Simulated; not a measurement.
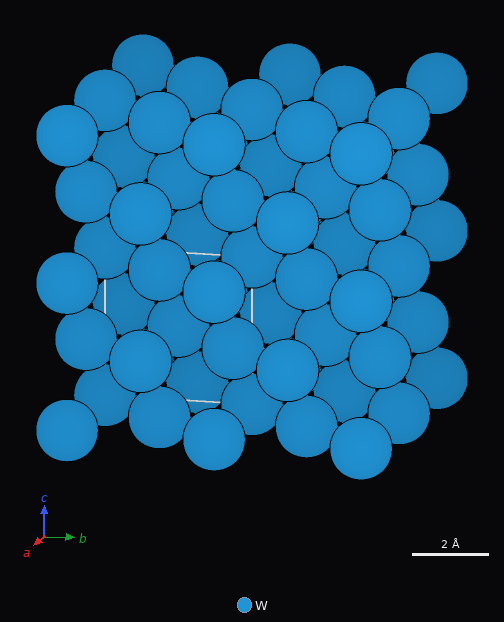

The input geometry (spheres-only view of the cell 4 times as large as that of the calculation, set on its symmetry axes, repeated 2 × 2 × 2, seen slightly off an axis).

# Geometry relaxation of W

W (Fm-3m, 1 atom in the cell), computed with DFT, PBE, PAW with the program's default frozen-core files, scalar-relativistic, no spin polarisation.

The structure was built on a prototype by a generator; it need not be a known phase. Its volume is 0.97 times that of the source entry. It belongs to a series of runs on one base structure; here: fcc relaxed under pressure, PAW files.

**Log**
```
Engine: dft, aarch64-unknown-linux-gnu
Pseudopotentials: kind: paw
Pseudopotential: W, paw, valence charge 14, recommended cutoff 420 eV (normal), W.paw
Functional definition: PBE
  parameter kappa = 0.804
  parameter beta = 0.06672455060314922
  exchange = pbe_x(kappa = kappa, mu = beta*pi^2/3)
  correlation = pbe_c(beta = beta)
Crystal: 1 atoms, lattice volume = 15.983 Å³
Basis set: ecut = 420 eV, 331 PW (Γ), exchange–correlation on 40×40×40 points (8 copies of the dense FFT grid, shifted against one another)
Bands: 11, of which v1, the nominal top of the filled ones, is band 7 counted from 1 (6 counted from 0)
Symmetry: 48 space group operations
Space group: Fm-3m (ITA 225), of the structure as read, at distance tolerance 2.5e-5 Å
k-points: 165 of 4913
Non-local potential: W, projectors of the file, l = 0: 3, l = 1: 2, l = 2: 2, l = 3: 1
PAW form: soft (Blöchl's): semilocal exchange-correlation on the pseudo side does not see the compensation charge
PAW one-centre angular grid: W, 590 points (default); XC on 64 Gauss nodes
Initial density: superposition of atomic densities (neutral atoms: chi_scale 0, normalization atom), corrected by the library's trained network
Initial wavefunctions: pseudopotential atomic-orbital guess
Functional: x = pbe(κ = 0.804, μ = 0.2195149727645171), c = pbe(β = 0.06672455060314922)
SCF iter   1: F=—  HF=-10384.338976 eV  |F-HF|=—  |Δ(HF+E_count)|=         —  Δρ=3.10e-3  dr2=1.45e-3  ethr=1.77e-3  ⟨swp⟩=5.1  Hψ=9698  notcnv=0
preconditioner: auto → none  [metal: Δε(μ)=0.008 eV  Ē_g=8.754 eV  σ=0.080 eV  W_gap=0.02  n_scr=0 (ndim 8)  ℏωp=22.8 eV  f_vac=0.000  D(μ)=1.31/eV (n_scr^D=14)]
SCF iter   2: F=—  HF=-10384.338221 eV  |F-HF|=—  |Δ(HF+E_count)|=   7.56e-4  Δρ=9.71e-4  dr2=7.34e-5  ethr=1.03e-5  ⟨swp⟩=2.3  Hψ=3624  notcnv=0
SCF iter   3: F=—  HF=-10384.338238 eV  |F-HF|=—  |Δ(HF+E_count)|=   1.73e-5  Δρ=3.15e-4  dr2=4.18e-6  ethr=5.24e-7  ⟨swp⟩=2.7  Hψ=2713  notcnv=0
iter 4 did not close the SCF: its close was put off for the readings that it lacked (scf_convergence_deferred on its scf_iter line)
SCF iter   4: F=-10384.338242 eV  HF=-10384.338243 eV  |F-HF|=5.67e-8  |Δ(HF+E_count)|=   4.59e-6  Δρ=2.83e-5  dr2=7.07e-8  ethr=2.98e-8  ⟨swp⟩=2.6  Hψ=2931  notcnv=0
iter 5 did not close the SCF: its close was put off for the readings that it lacked (scf_convergence_deferred on its scf_iter line)
SCF iter   5: F=-10384.338243 eV  HF=-10384.338243 eV  |F-HF|=5.64e-10  |Δ(HF+E_count)|=   3.56e-8  Δρ=3.63e-6  dr2=4.01e-10  ethr=5.05e-10  ⟨swp⟩=2.0  Hψ=2909  notcnv=0
SCF iter   6: F=-10384.338243 eV  HF=-10384.338243 eV  |F-HF|=7.28e-12  |Δ(HF+E_count)|=  6.00e-10  Δρ=5.05e-7  dr2=1.80e-11  ethr=2.87e-12  ⟨swp⟩=4.1  Hψ=8199  notcnv=0
SCF 1 converged in 6 iterations: F = -10384.338243 eV  dr2 = 1.80e-11
  greatest PAW one-centre occupation: 1.000 electrons in one spin orbital (limit 2), on the W atom at site 0 (counted from 0), in its partial waves of l = 0
relax step   1: F+E_penalty+E_count = -10384.33824251 eV  Δ(F+E_penalty+E_count) = +0.000e0 eV  max|allowed force component| = 0.000e0 eV/Å  Δτ_max = 0.0000 Å  P = +8.723 GPa  Ω = 15.983 Å³  (6 SCF iters, dr2 threshold 1.00e-7 eV, accepted)
Initial density: handed on by an earlier stage of this run
Initial wavefunctions: pseudopotential atomic-orbital guess (no wavefunctions were taken with the density)
iter 1 solved again at ethr=2.71e-8 eV; its pass at ethr=3.10e-3 eV (dr2=3.80e-6 eV) is discarded
SCF iter   1: F=—  HF=-10384.338246 eV  |F-HF|=—  |Δ(HF+E_count)|=         —  Δρ=7.28e-7  dr2=3.33e-11  ethr=2.71e-8  ⟨swp⟩=3.0  Hψ=14930  notcnv=0
eigensolver tolerance schedule: the retry pair's looser diagonalisation over-reported the residual by 114269.64 of it (diagonalisation noise at an unbounded share of the residual, at the tolerance the schedule requests for it); recorded, not acted on — ethr = c·dr2/N_el stays at c = 1.0e-1
preconditioner: auto → none  [metal: Δε(μ)=0.019 eV  Ē_g=8.766 eV  σ=0.080 eV  W_gap=0.06  n_scr=0 (ndim 8)  ℏωp=22.8 eV  f_vac=0.000  D(μ)=1.31/eV (n_scr^D=14)]
SCF iter   2: F=—  HF=-10384.338243 eV  |F-HF|=—  |Δ(HF+E_count)|=   3.47e-6  Δρ=1.44e-7  dr2=7.46e-13  ethr=1.00e-12  ⟨swp⟩=5.6  Hψ=11138  notcnv=0
SCF iter   3: F=-10384.338243 eV  HF=-10384.338243 eV  |F-HF|=0.00e0  |Δ(HF+E_count)|=  3.64e-12  Δρ=7.67e-8  dr2=2.00e-13  ethr=1.00e-12  ⟨swp⟩=3.2  Hψ=6013  notcnv=0
SCF 2 converged in 3 iterations: F = -10384.338243 eV  dr2 = 2.00e-13
relax step   2: F+E_penalty+E_count = -10384.33824251 eV  Δ(F+E_penalty+E_count) = -3.638e-12 eV  max|allowed force component| = 0.000e0 eV/Å  Δτ_max = 0.0000 Å  P = +8.723 GPa  Ω = 15.983 Å³  stress off target by 2.34e-2 GPa  SCF on the basis re-selected at this cell (its energy is not comparable with the rows above)  (3 SCF iters)
```

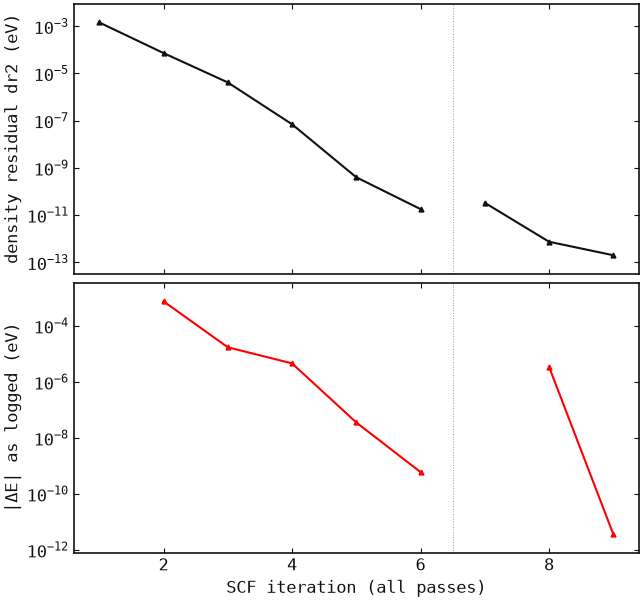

Convergence of the self-consistent field: density residual dr2 and size of the energy change against the SCF iteration. The dotted lines part the SCF passes of the relaxation: geometry steps, rejected trials and re-solves on a re-selected basis. The passes take 6 and 3 iterations.

```
basis re-selected at this cell: Δ(F+E_penalty+E_count) = -3.638e-12 eV, ΔP = +0.000 GPa vs the last step (what re-selecting the basis moved, of the pressure what is left beyond the Pulay correction that the steps carried, after the strain that the cell walked since its last selection, with what the two solves' SCF thresholds leave and, on support functions, any second-order correction that the steps lacked; it is no measure of the basis error at this ecutwfc). This SCF's stress stands 2.34e-2 GPa from its target on what of the cell is left free (relax.cell.stress_tol is 3.00e-2 GPa) and its largest allowed force component is 0.00e0 eV/Å (relax.f_tol is 5.00e-3 eV/Å): within both
SCF converged after 3 iterations
Free energy (F): -10384.338243 eV
Harris-Foulkes:  -10384.338243 eV  (|F-HF|=0.00e0)
Internal energy: -10384.311164 eV  (E = F + TS)
E sigma→0 (E₀):  -10384.324703 eV
Entropy (-TS):   -0.027079 eV (-27.079 meV/atom)
Fermi energy:    21.950227 eV
--- Per-component energies (eV) ---
  E_band       = -82.763573
  E_kinetic    = 450.518558
  E_local      = -605.924742  (includes V_loc(G=0)·N_el)
  E_nonlocal   = 0.890815
  E_hartree    = 217.786557
  E_xc         = -266.949115
  E_vxc        = -238.818176  (∫ρ·V_xc dr)
  E_paw        = -8562.552936  (= ΣΔE_a)
  E_vpaw       = -125.003071  (= ΣTr[D̂ρ^β])
  E_aug_tail   = -0.000072  (compensation charges beyond the density's cutoff)
  E_ewald      = -1618.080228
  E_smearing   = -0.027079  (= −TS)
  E_closure    = 0.000000  (closes the sum)
  Σ components = -10384.338243   (vs F -10384.338243, Δ=0.00e0)
--- Forces (eV/Å), atoms counted from 1 ---
  atom   1  W      0.00000000    -0.00000000     0.00000000
  max |Σ_I F_I| component: 2.47e-32 eV/Å
--- Stress (GPa, compression-positive) ---
        8.723368       0.000000       0.000000
       -0.000000       8.723368      -0.000000
       -0.000000       0.000000       8.723368
  P = ⅓ Tr σ = 8.7234 GPa (87.234 kbar)
--- Band table (eV; the first three rows and the last of 165) ---
  k-point 0: bands = ["-51.5943", "-15.2284", "-15.2284", "-15.2284", "12.8232", "21.3474", "21.3474", "21.3474", "24.5972", "24.5972", "34.7653"]
  k-point 1: bands = ["-51.5903", "-15.2740", "-15.2342", "-15.2342", "12.9807", "21.2247", "21.4218", "21.4218", "24.5276", "24.5276", "35.0807"]
  k-point 2: bands = ["-51.5787", "-15.4034", "-15.2507", "-15.2507", "13.4332", "20.9150", "21.6119", "21.6119", "24.3771", "24.3771", "35.9078"]
  k-point 164: bands = ["-51.4345", "-16.0928", "-16.0149", "-15.6903", "18.0936", "19.6028", "20.0993", "23.3581", "27.8042", "31.7995", "33.3448"]
--- Relaxed structure (1 steps of the walk, 1 accepted, 1 SCFs on fresh bases) ---
  F+E_penalty+E_count = -10384.33824251 eV   max|allowed force component| = 0.000e0 eV/Å   (the final SCF, on the basis selected at the relaxed cell)
  cell:  # Å, volume = 15.9828 Å³
    - [0.0, 1.9992822212, 1.9992822212]
    - [1.9992822212, 0.0, 1.9992822212]
    - [1.9992822212, 1.9992822212, 0.0]
  atoms:
    - { symbol: W, position: [0.0, 0.0, 0.0] }
```

**File rho_z.tsv**
```
# z_ang	rho[e/angstrom^3]
# format = dft-planar-average/11
# lattice	0.000000000	1.999282221	1.999282221
# lattice	1.999282221	0.000000000	1.999282221
# lattice	1.999282221	1.999282221	0.000000000
# sites	1
# site	74	0.000000000	0.000000000	0.000000000
0.000000	1.527527e0
0.141371	1.503382e0
0.282741	1.420551e0
0.424112	1.264927e0
0.565482	1.048165e0
0.706853	8.127424e-1
0.848224	6.075296e-1
0.989594	4.614664e-1
1.130965	3.764555e-1
1.272335	3.371963e-1
1.413706	3.264964e-1
1.555077	3.371963e-1
1.696447	3.764555e-1
1.837818	4.614664e-1
1.979188	6.075296e-1
2.120559	8.127424e-1
2.261930	1.048165e0
2.403300	1.264927e0
2.544671	1.420551e0
2.686041	1.503382e0
```

**File v_z.tsv**
```
# z_ang	v_es[eV]	v_tot[eV]
# format = dft-planar-average/11
# xc	pbe
# density_cutoff_ev	1680
# datasets	W=:simpson_from_first_knot:soft
# lattice	0.000000000	1.999282221	1.999282221
# lattice	1.999282221	0.000000000	1.999282221
# lattice	1.999282221	1.999282221	0.000000000
# sites	1
# site	74	0.000000000	0.000000000	0.000000000
0.000000	-3.334773e-1	-1.707711e1
0.141371	1.371520e-1	-1.646062e1
0.282741	1.517503e0	-1.463951e1
0.424112	3.710943e0	-1.173364e1
0.565482	6.551738e0	-7.976476e0
0.706853	9.796518e0	-3.726691e0
0.848224	1.312021e1	5.300706e-1
0.989594	1.612785e1	4.275069e0
1.130965	1.842131e1	7.054123e0
1.272335	1.975372e1	8.615072e0
1.413706	2.016357e1	9.078323e0
1.555077	1.975372e1	8.615072e0
1.696447	1.842131e1	7.054123e0
1.837818	1.612785e1	4.275069e0
1.979188	1.312021e1	5.300706e-1
2.120559	9.796518e0	-3.726691e0
2.261930	6.551738e0	-7.976476e0
2.403300	3.710943e0	-1.173364e1
2.544671	1.517503e0	-1.463951e1
2.686041	1.371520e-1	-1.646062e1
```

**Trajectory as extended XYZ (Å, eV, eV/Å), 2 frames, from step=1 to step=2**
```
1
Lattice="0.0000 1.9993 1.9993 1.9993 0.0000 1.9993 1.9993 1.9993 0.0000" Properties=species:S:1:pos:R:3:forces:R:3 step=1 energy=-10384.33824 pressure_GPa=8.72
W     0.0000    0.0000    0.0000    0.0000   0.0000   0.0000
1
Lattice="0.0000 1.9993 1.9993 1.9993 0.0000 1.9993 1.9993 1.9993 0.0000" Properties=species:S:1:pos:R:3:forces:R:3 step=2 energy=-10384.33824 pressure_GPa=8.72
W     0.0000    0.0000    0.0000    0.0000   0.0000   0.0000
```

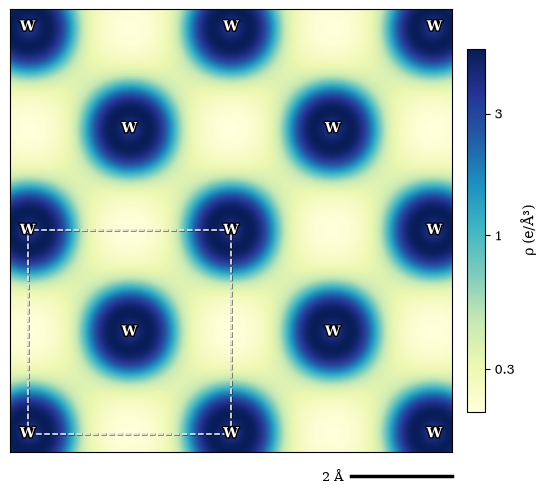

Valence charge density (pseudo) on the (100) plane of the conventional cell. Atoms in the plane: W. W–W (2.83 Å): ρ at the midpoint is about 0.37 e/Å³. Away from the nuclei the density in this plane falls to 0.2 e/Å³ at its lowest. Core electrons are frozen (PAW), so the fields are smoothed inside the atomic spheres.

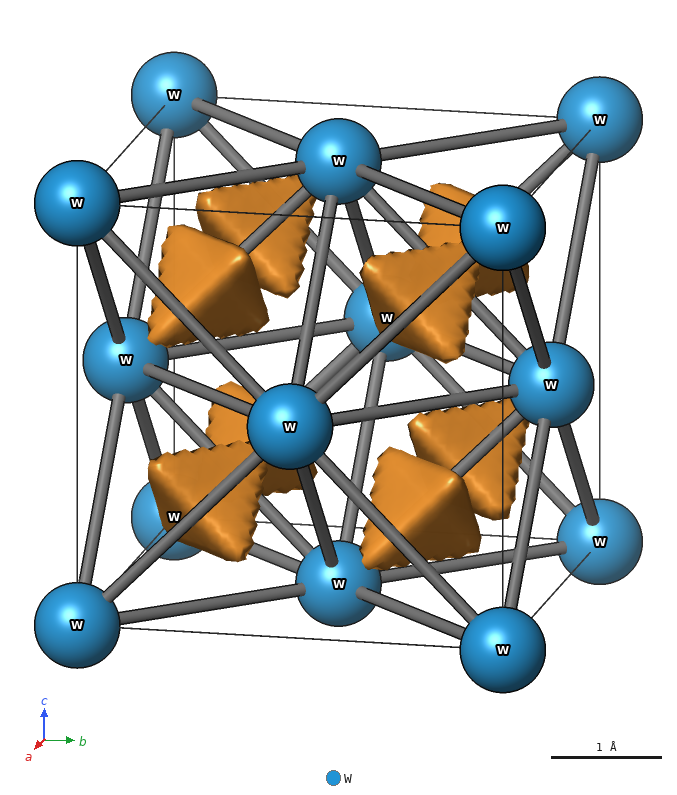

Isosurface of the ELF at 0.45 (orange), seen slightly off an axis. Core shells and regions of very low density are left out. Sticks mark near contacts. The outline is the cell set on symmetry axes. Profiles from the grid: W–W (2.83 Å): the ELF is about 0.35 at the midpoint, as expected for metallic bonding.

This output came from the following input.

**Input**
```yaml
crystal:
  lattice:
    - [0.0, 1.9992822212, 1.9992822212]
    - [1.9992822212, 0.0, 1.9992822212]
    - [1.9992822212, 1.9992822212, 0.0]
  atoms:
    - { symbol: W, position: [0.0, 0.0, 0.0] }
kpoints:
  mp_grid: { grid: [17, 17, 17] }
scf:
  occupations: { method: fermi_dirac, width: 0.08 }
hamiltonian:
  xc: pbe
  pseudopotentials: { kind: paw }
output:
  forces: true
  stress: true
  eigenvalues: true
  write_density: true
  write_potential: true
  elf: true
  volumetric_format: npy
relax:
  f_tol: 0.005
  max_steps: 40
  cell: { p_target: 8.7, stress_tol: 0.03 }
```

Launched with:
```bash
dft run input.yaml --threads 1 --pin off --max-ram 3584MiB --backend cpu --events-out ev --progress --plain --runs-dir out
```

**Results in brief**

```tsv
quantity	value
outcome	converged
space group (tolerance 0.01 Å)	Fm-3m (225)
electrons treated	14
free energy	−10384.3382 eV
Fermi energy	21.950 eV
pressure	8.72 GPa
final volume	15.98 Å³
largest force (length of the vector) at the end	under 0.001 eV/Å
final cell	a = 2.827 Å, b = 2.827 Å, c = 2.827 Å, α = 60.00°, β = 60.00°, γ = 60.00°
hardware	1 thread of Arm Neoverse V1, 24 GiB of memory available, shared host
wall time	4.9 s
peak memory	0.3 GiB
```

**Notes**

Spin–orbit coupling is left out, which matters for W. The cell was relaxed to the target pressure of the input; what is minimised is then the enthalpy E + pV.
